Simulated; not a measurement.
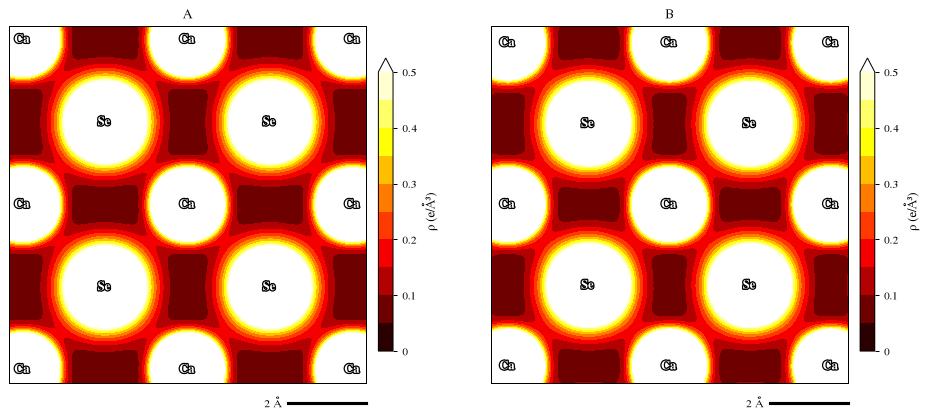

CaSe. The valence charge density (pseudo) of two cells that differ in size, on the (101) plane of each (indices in the axes of the calculation cell), at one length scale and on one colour scale: A has 26.4 Å³ an atom and B 24.8.

Space group Fm-3m; a structure generated by program, which may or may not match a known phase.

Computed with DFT PBE, scalar-relativistic, plane waves, PAW.

In a PAW calculation such maps are meaningful between the atoms, not at the nuclei.

The larger cell:

```
Ca Se
1.0
     0.00000    2.97869    2.97869
     2.97869    0.00000    2.97869
     2.97869    2.97869    0.00000
Ca Se
1 1
Direct
  0.50000 0.50000 0.50000
  0.00000 0.00000 0.00000
```

The smaller cell: a = 4.127 Å, b = 4.127 Å, c = 4.127 Å, α = 60.00°, β = 60.00°, γ = 60.00°.

**What changes from the larger cell to the smaller?**

From the larger cell to the smaller, the shortest Ca–Se contact goes from 2.98 to 2.92 Å, and the density at its midpoint from 0.18 to 0.2 e/Å³; the pressure goes from 0.0 to 3.4 GPa; the Kohn–Sham gap goes from 2.1 eV to 1.9 eV.

Wall-clock times with 2 atoms in the input: PBE single point, 3.5 s; PBE cell relaxation, 11 s. They ran on one thread of Intel Xeon at 2.5 GHz (Skylake/Cascade Lake). Each time covers all that its run computed. The hosts were shared with other jobs. The program was a development build.
